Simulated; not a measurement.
This input was run:

```
crystal:
  lattice:
    - [4.2814925837, 0.0, 0.0]
    - [0.0, 4.2814925837, 0.0]
    - [0.0, 0.0, 4.2814925837]
  atoms:
    - { symbol: Yb, position: [0.0, 0.0, 0.0] }
    - { symbol: Zn, position: [0.0, 0.5, 0.5] }
    - { symbol: Zn, position: [0.5, 0.5, 0.0] }
    - { symbol: Zn, position: [0.5, 0.0, 0.5] }
basis:
  ecutwfc: 420
  ecutrho_ratio: 4
kpoints:
  mp_grid: { grid: [8, 8, 8] }
  band_path:
    path:
      - [[0.0, 0.0, 0.0], [0.0, 0.5, 0.0], [0.5, 0.5, 0.0], [0.0, 0.0, 0.0], [0.5, 0.5, 0.5], [0.0, 0.5, 0.0]]
      - [[0.5, 0.5, 0.5], [0.5, 0.5, 0.0]]
    npoints: 14
hamiltonian:
  xc: pbe
scf:
  occupations: { method: gaussian, width: 0.05 }
  n_extra_bands: 22
output:
  forces: true
  stress: true
  eigenvalues: true
  populations: true
  hubbard: { sites: [{ species: Yb, l: f }] }
  dos: { projected: true, de: 0.02, nscf_kmesh: { grid: [12, 12, 12] } }
  bader: true
  write_density: true
  write_potential: true
  elf: true
  volumetric_format: npy
```

Launched with:
```bash
dft run input.yaml --threads 2 --pin off --max-ram 2662MiB --backend cpu --events-out ev --progress --plain --runs-dir out
```

What will the band structure look like? The path is Γ–X–M–Γ–R–X|R–M.

A metal: 5 bands cross the Fermi level along this path. Bands cross the Fermi level on every line of the path. At R the nearest levels lie 0.23 eV below and 3.27 eV above the Fermi level.

The structure was built from a prototype or by substitution, so it need not be a known phase. Spin-orbit coupling is left out, which matters for Yb.

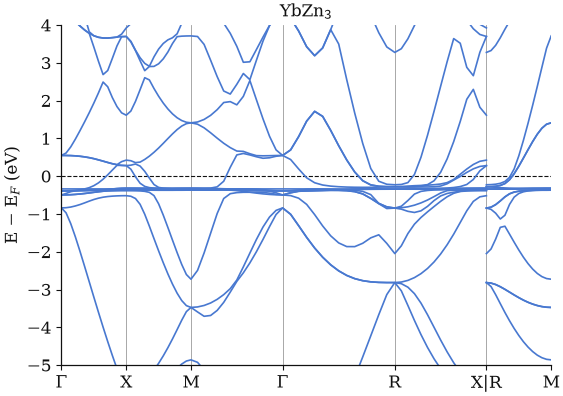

Band structure. Energies are counted from the Fermi level.

The PBE single point behind this (4 atoms in its input) took 22 s on 2 threads of Arm Neoverse V2, with a peak memory of 0.48 GiB. The host was shared, and the program was a development build.
